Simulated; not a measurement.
# Thickness series of a HfN/AlN/HfN junction, part 3 of 6

Wanted: T(E), the conductance and its decay constant for HfN/AlN/HfN. Both electrodes are HfN rock salt(111); the barrier is AlN wurtzite(0001) (whole bilayers). In the first transport cell, after relaxation, the nearest pair of electrode and barrier is Hf–N at 2.46 Å, at a slant, at the lower face and Hf–Al at 3.02 Å, at a slant, at the upper one. All share a net of side 3.203 Å, which strains the lower electrode by +0.0 % and the barrier by +2.3 %, against typed lattice constants near PBE's. The first steps treat the bulk electrodes alone.

PBE DFT, plane waves, PAW files (the session's first sound run).

So far. Step 3 (Relaxation): The largest force component on a free atom ends at 0.032 eV/Å. The work functions of the outer faces are 6.23 and 6.22 eV.

## 4. The open system: T(E)

This step: PBE DFT, plane waves, PAW files; ballistic transmission by layer matching between semi-infinite leads.

System of this step: HfN/AlN/HfN. The cell holds 38 atoms: 16 Hf, 18 N and 4 Al. Cell: a = 3.203 Å, b = 3.203 Å, c = 62.880 Å, α = 90.0°, β = 90.0°, γ = 120.0°. Regions: left electrode, 15 atoms (8 Hf and 7 N); barrier, 8 atoms (4 N and 4 Al); right electrode, 15 atoms (8 Hf and 7 N). Vacuum lies along c.

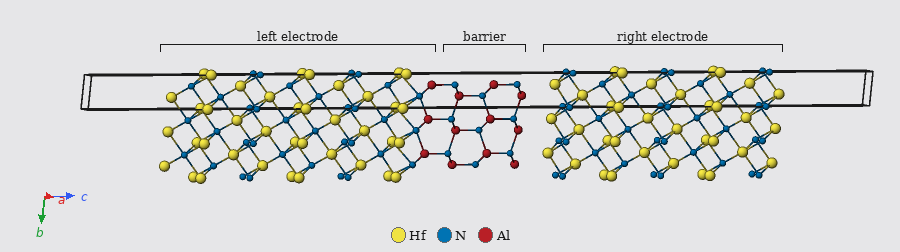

The cell of this step (hafnium yellow, nitrogen blue, aluminium red). 1×3×1 cells are drawn. Some periodic images of atoms are drawn too.

The relaxed core is set between ideal electrode layers (this cell holds 8 atomic planes between the electrodes; where that differs from the relaxed slab, whole periods were copied in or cut out without a new relaxation), which the solver continues as semi-infinite leads. A wide energy window on a coarse mesh (12×12) shows where the Fermi level lies against the barrier's bands; the projected density of states shows how far the metals' states reach in.

Contents of input.yaml:

```yaml
crystal:
  lattice:
    - [3.203, 0.0, 0.0]
    - [-1.6015, 2.7738793683, 0.0]
    - [0.0, 0.0, 62.8797338072]
  atoms:
    - { symbol: Hf, position: [0.33333333, 0.66666667, 0.1113236265] }
    - { symbol: "N", position: [0.66666667, 0.33333333, 0.1322772458] }
    - { symbol: Hf, position: [0.0, 0.0, 0.1532308651] }
    - { symbol: "N", position: [0.33333333, 0.66666667, 0.1741844845] }
    - { symbol: Hf, position: [0.66666667, 0.33333333, 0.1951381038] }
    - { symbol: "N", position: [0.0, 0.0, 0.2160917231] }
    - { symbol: Hf, position: [0.33333333, 0.66666667, 0.2370453425] }
    - { symbol: "N", position: [0.66666667, 0.33333333, 0.2579989618] }
    - { symbol: Hf, position: [0.0, 0.0, 0.2789525811] }
    - { symbol: "N", position: [0.33333333, 0.66666667, 0.2999062004] }
    - { symbol: Hf, position: [0.66666667, 0.33333333, 0.3208598198] }
    - { symbol: "N", position: [0.0, 0.0, 0.3418134391] }
    - { symbol: Hf, position: [0.33333333, 0.66666667, 0.3627670584] }
    - { symbol: "N", position: [0.66666667, 0.33333333, 0.3837206778] }
    - { symbol: Hf, position: [0.0, 0.0, 0.4029272156] }
    - { symbol: "N", position: [0.33333333, 0.66666667, 0.4288419736] }
    - { symbol: Al, position: [0.66666667, 0.33333333, 0.4397870021] }
    - { symbol: "N", position: [0.66666667, 0.33333333, 0.4695616093] }
    - { symbol: Al, position: [0.33333333, 0.66666667, 0.4794225626] }
    - { symbol: "N", position: [0.33333333, 0.66666667, 0.5093436536] }
    - { symbol: Al, position: [0.66666667, 0.33333333, 0.5193159127] }
    - { symbol: "N", position: [0.66666667, 0.33333333, 0.549186127] }
    - { symbol: Al, position: [0.33333333, 0.66666667, 0.5595258239] }
    - { symbol: Hf, position: [0.66666667, 0.33333333, 0.5975440567] }
    - { symbol: "N", position: [0.0, 0.0, 0.6162793222] }
    - { symbol: Hf, position: [0.33333333, 0.66666667, 0.6372329416] }
    - { symbol: "N", position: [0.66666667, 0.33333333, 0.6581865609] }
    - { symbol: Hf, position: [0.0, 0.0, 0.6791401802] }
    - { symbol: "N", position: [0.33333333, 0.66666667, 0.7000937996] }
    - { symbol: Hf, position: [0.66666667, 0.33333333, 0.7210474189] }
    - { symbol: "N", position: [0.0, 0.0, 0.7420010382] }
    - { symbol: Hf, position: [0.33333333, 0.66666667, 0.7629546575] }
    - { symbol: "N", position: [0.66666667, 0.33333333, 0.7839082769] }
    - { symbol: Hf, position: [0.0, 0.0, 0.8048618962] }
    - { symbol: "N", position: [0.33333333, 0.66666667, 0.8258155155] }
    - { symbol: Hf, position: [0.66666667, 0.33333333, 0.8467691349] }
    - { symbol: "N", position: [0.0, 0.0, 0.8677227542] }
    - { symbol: Hf, position: [0.33333333, 0.66666667, 0.8886763735] }
kpoints:
  mp_grid: { grid: [12, 12, 1] }
scf:
  occupations: { method: fermi_dirac, width: 0.1 }
  max_iter: 150
hamiltonian:
  xc: pbe
output:
  transmission:
    kmesh: [12, 12]
    e_range: [-2.5, 2.5]
    de: 0.1
    leads: [[6, 8], [30, 32]]
  dos: { projected: true, e_range: [-6, 5], de: 0.05 }
  write_potential: true
  write_density: true
  volumetric_format: npy
  elf: true
```

Run with:

```bash
$ dft run input.yaml --threads 4 --pin off --max-ram 12288MiB --backend cpu --events-out ev --progress --plain --runs-dir out
```

Numbers of over 12 decimals in the logs are rounded to 6 here.

The log of the run:

```text
[...]
Crystal: 38 atoms, lattice volume = 558.670 Å³
Basis set: ecut = 420 eV, 11083 PW (Γ)
Bands: 311, of which v1, the nominal top of the filled ones, is band 259 counted from 1 (258 counted from 0)
Symmetry: 6 space group operations
[...]
k-points: 19 of 144 (time reversal used)
[...]
SCF iter   1: F=—  HF=-260659.402976 eV  |F-HF|=—  |Δ(HF+E_count)|=         —  Δρ=1.45e-2  dr2=5.42e2  ethr=1.77e-3  ⟨swp⟩=6.9  Hψ=22355  notcnv=0  defer=252
[...]
SCF iter  11: F=-260658.073571 eV  HF=-260658.073571 eV  |F-HF|=1.57e-8  |Δ(HF+E_count)|=   2.03e-8  Δρ=1.58e-6  dr2=2.42e-8  ethr=1.93e-11  ⟨swp⟩=3.8  Hψ=14025  notcnv=0
SCF 1 converged in 11 iterations: F = -260658.073571 eV  dr2 = 2.42e-8
[...]
transmission: 100 of 988 steps passed
transmission: 200 of 988 steps passed
[...]
transmission: 988 of 988 steps passed
WARN: The output density's exchange-correlation potential varies sharply where the density is thin. Do not read a vacuum level from v_tot or v_xc, or from such a field of the output density. On a cell that repeats whose density bears no net charge and no dipole along the vacuum's axis use v_es (v_loc + v_h of the components); under efield.dipole_correction with no amplitude use v_es + v_field, which holds any externa [...]
SCF converged after 11 iterations
Free energy (F): -260658.073571 eV
[...]
Internal energy: -260657.651541 eV  (E = F + TS)
E sigma→0 (E₀):  -260657.862556 eV
Entropy (-TS):   -0.422029 eV (-11.106 meV/atom)
Fermi energy:    16.196643 eV
[...]
--- Band table (eV; the first three rows and the last of 19) ---
  k-point 0: bands = [... 255 lower, 15.9598, 15.9598, 15.9642, 16.0539, 16.0901, 16.1913, 16.1913, 16.2602, ... 48 higher]
  k-point 1: bands = [... 255 lower, 15.9688, 16.0745, 16.0980, 16.1285, 16.1601, 16.1678, 16.2883, 16.3866, ... 48 higher]
  k-point 2: bands = [... 255 lower, 15.5846, 15.6732, 16.1344, 16.2334, 16.3436, 16.5588, 16.6057, 16.6374, ... 48 higher]
  k-point 18: bands = [... 255 lower, 16.7426, 16.7892, 16.8138, 16.8722, 16.9548, 17.0038, 17.0061, 17.0951, ... 48 higher]
--- Transmission ---
  basis      : 85 plane waves across, 52 finite elements along
  points     : 19, standing for a mesh of 12 x 12
  energies   : 51 from -2.500000 to 2.500000 eV about the Fermi level, 0.100000 eV apart; the leads are filled to 0.000000 eV, and channels, transmission and decay are at 0.000000 eV
  crystal 0  : Hf1N1, at the sites [6, 8], period 2.6351 Å, over 18.45 Å; its Hamiltonian steps by up to 28.3 meV: too much for a lead, lay more layers or, if its atoms are ordered, name the step of that order
    offset         : up to 0.0000 Å between an atom of the period and one for which it stands
    channels       : 1.375000e0 a spin
    conductance    : none, the energies end too early or step too widely for 300 K: set another output.transmission.e_range or a lower de, or, where they end at an eighth of basis.ecutwfc, a higher one
    slowest decay  : 0.3090 /Å at (0.3333, 0.3333)
[...]
channels       : 1.375000e0 a spin
[...]
slowest decay  : 0.3053 /Å at (0.3333, 0.3333)
  junction   : crystal 0 to crystal 1, 17.39 to 45.19 Å
    transmission   : 3.289429e-3 a spin
[...]
```

Wall time 4.9 min (4 threads of Arm Neoverse V2, shared host); peak memory 5.6 GiB; 19 min of CPU time.

Reading the cycles: dr2 is the Hartree energy of the density residual (eV), the measure of convergence; HF is the Harris–Foulkes estimate of the energy, which meets the free energy F at convergence.

This step gave:

- free energy: -260658.0736 eV
- Fermi energy: 16.20 eV
- level to which the leads are filled: 0 eV from the Fermi level
- transmission at the Fermi level (a spin, zone mean): 0.003289
- channels of the lower lead: 1.375
- channels of the upper lead: 1.375
- potential step in the lower lead: 28.3 meV
- potential step in the upper lead: 19.2 meV

One spin. Transmission, zone mean against energy, zero at the Fermi level:

```tsv
energy (eV)	transmission, zone mean
-2.5000	4.6e-5
-2.3000	3.8e-5
-2.0000	8.7e-4
-1.8000	0.00148
-1.5000	9.3e-4
-1.3000	1.6e-4
-1.0000	4.8e-5
-0.8000	2.2e-4
-0.5000	1.7e-4
-0.3000	6.4e-4
0.0000	0.00329
0.2000	0.00428
0.5000	0.0145
0.7000	0.0428
0.8000	0.0714
1.0000	0.0538
1.2000	0.0408
1.5000	0.0379
1.7000	0.0667
2.0000	0.210
2.1000	0.262
2.2000	0.200
2.5000	0.214
```

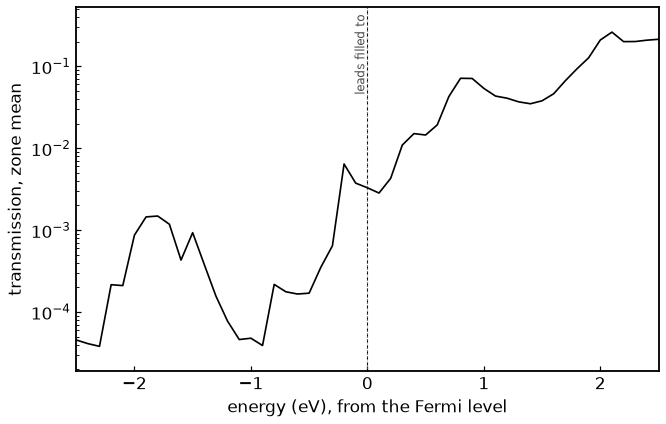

Transmission, zone mean, plotted against energy.

One spin. Table of open channels, zone mean by energy, zero at the Fermi level:

```tsv
energy (eV)	lower lead	upper lead
-2.50	0.271	0.271
-2.20	0.396	0.396
-1.90	0.438	0.438
-1.60	0.646	0.729
-1.30	0.729	0.729
-1.00	0.812	0.812
-0.70	1.02	1.02
-0.40	1.19	1.19
-0.10	1.38	1.33
0.00	1.38	1.38
0.10	1.42	1.38
0.40	1.42	1.5
0.70	1.58	1.58
1.00	1.71	1.71
1.30	1.79	1.71
1.60	1.96	1.96
1.90	1.72	1.72
2.20	1.85	1.94
2.50	2.40	2.40
```

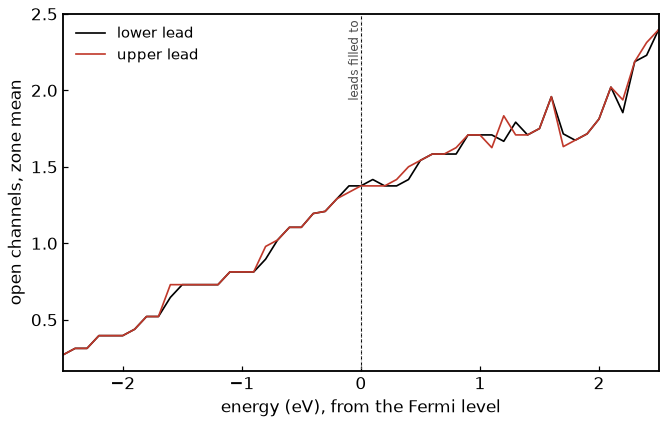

Open channels, zone mean, plotted against energy.

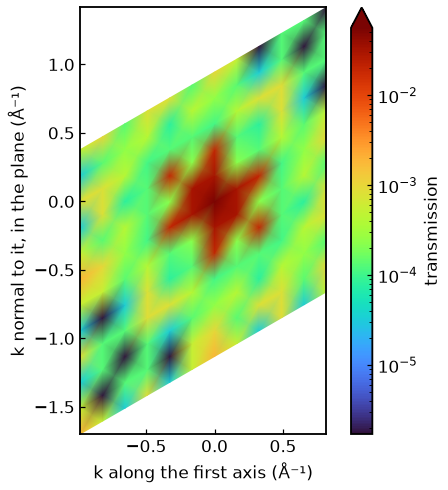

Transmission over k1 and k2. At 0.0000 eV from the Fermi level; zeros and values more than six decades under the largest are shown at that floor.

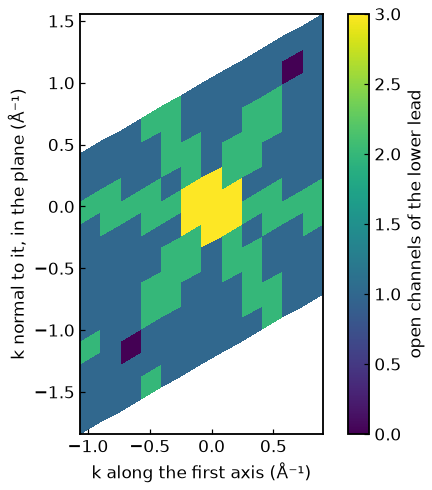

Open channels of the lower lead over k1 and k2. At 0.0000 eV from the Fermi level.

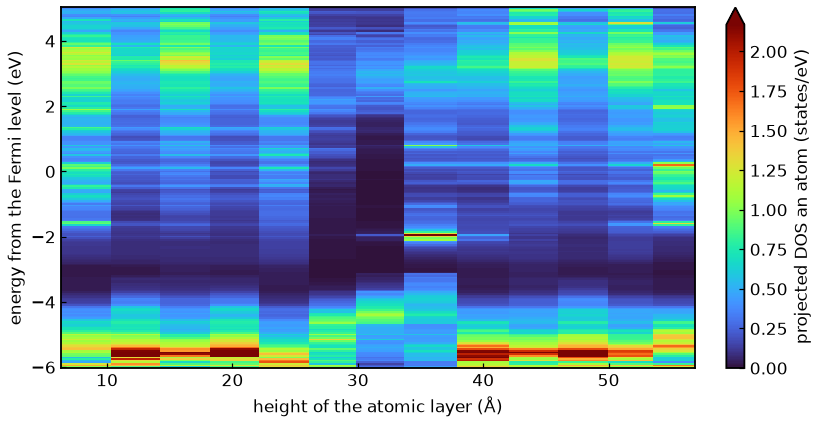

Projected DOS an atom over height of the atomic layer and energy from the Fermi level. Layers: Hf N Hf N Hf N Hf N Hf N Hf N Hf N Hf N Al N Al N Al N Al Hf N Hf N Hf N Hf N Hf N Hf N Hf N Hf; projections on atoms miss part of the total, and the computed bands can run out at the top of the range; a column is the mean of 3 neighbouring layers, the last of those left over.

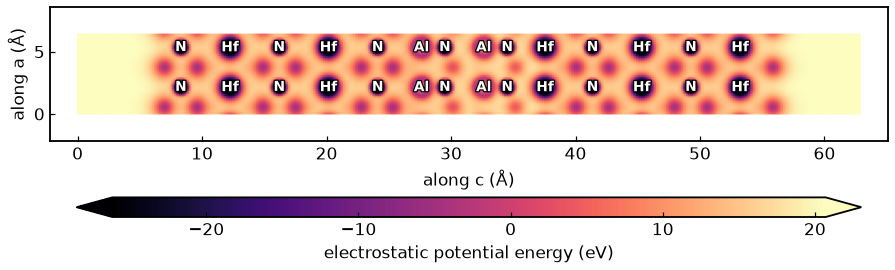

Electrostatic potential energy in the ca plane at fractional y = 0.333, with atoms of N and Hf and Al within 0.2 Å of it. With pseudopotentials it is smooth inside the atoms' cores, unlike the true potential.

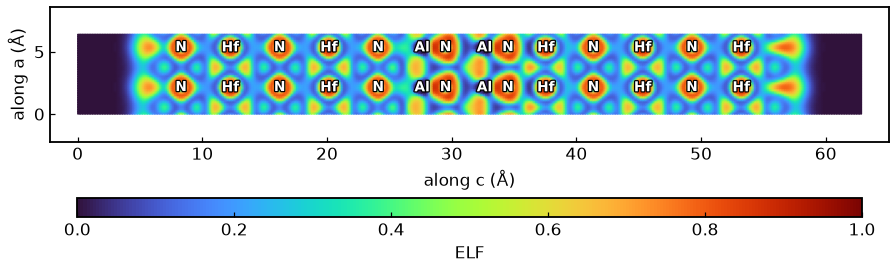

ELF in the ca plane at fractional y = 0.333, with atoms of N and Hf and Al within 0.2 Å of it. It is the smooth field of the valence electrons, not physical close to the nuclei.

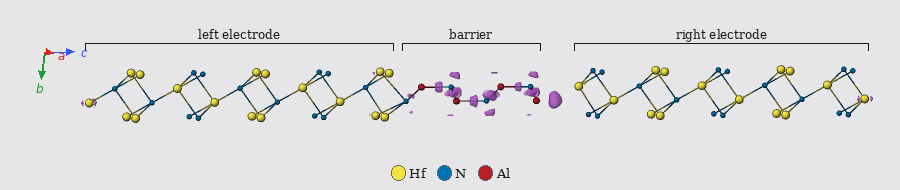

Surface of ELF = 0.85.

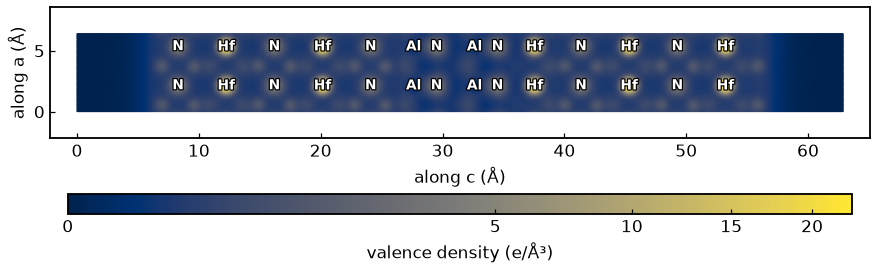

Valence density in the ca plane at fractional y = 0.333, with atoms of N and Hf and Al within 0.2 Å of it. It is the smooth field of the valence electrons, not physical close to the nuclei. The colour scale is stretched toward low values.

At the Fermi level the transmission is 0.0033, as a zone mean for one spin on this coarse mesh. At the Fermi level the layers of this cell's barrier hold from 0.0066 to 0.11 states an eV and atom. In the worse lead the potential repeats within 28 meV, which the program flags as too much for a lead, so G carries that doubt.

[end of part 3 of 6]

[Logs are printed without paths, hosts, clocks, repeated set-up lines and the standing remarks that a program may print on its own settings, such as how far it seeks lower states.]

[Hosts, paths, dates, database ids (printed as entryN), source tags and the programs' standing remarks are cut or masked in the printed files.]
